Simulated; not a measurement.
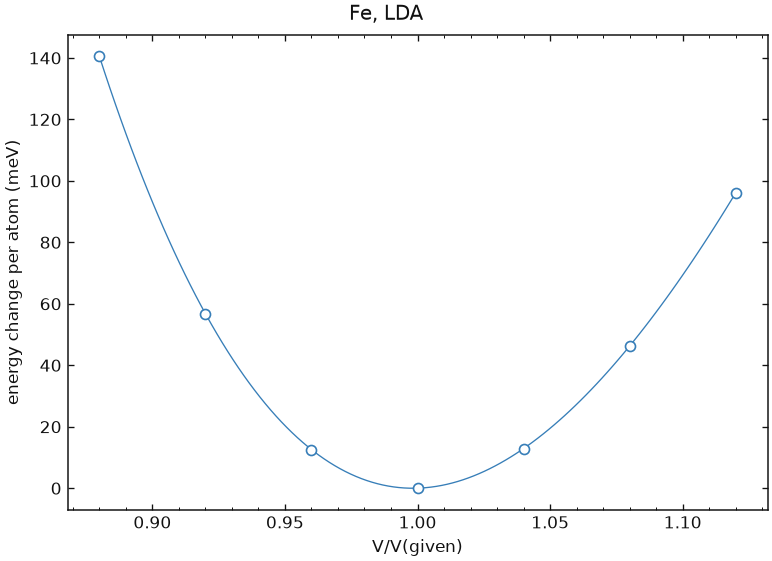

Plotted: energy change per atom against V/V(given) for Fe, space group Fd-3m (No. 227).

The given structure:
```
Fe
1.0
     0.00000    2.37809    2.37809
     2.37809    0.00000    2.37809
     2.37809    2.37809    0.00000
Fe
2
Direct
  0.12500 0.12500 0.12500
  0.87500 0.87500 0.87500
```

Calculation: plane-wave DFT, scalar-relativistic PAW made under PBE with cores redone for the functional, no dispersion; the given relaxed cell is scaled uniformly, energy at zero smearing counts from the unscaled cell, pressure at the given Fermi-Dirac smearing is positive in compression. Level: LDA, no spin polarisation.

wave cutoff 420 eV; smearing width 0.1 eV; k mesh 13×13×13.

V(given) is 13.45 Å³/atom.

From this curve and the settings, what does the calculation give for the pressure at the same points?

The pressure falls from 32.03 GPa at V/V(given) 0.88 to −16.66 GPa at 1.12, and changes sign near 1.00.

| V/V(given) | pressure (GPa) |
| --- | --- |
| 0.88 | 32.03 |
| 0.92 | 18.91 |
| 0.96 | 8.40 |
| 1.00 | −0.04 |
| 1.04 | −6.83 |
| 1.08 | −12.28 |
| 1.12 | −16.66 |

Caveats: held non-magnetic: a magnetic state may lie lower.

Timing: 7 timed runs behind this (inputs of 2 atoms) took 1.2 to 1.8 s of wall time each (median 1.3 s), on 2 threads of Arm Neoverse V1. The hosts were shared with other jobs. The program was a development build.
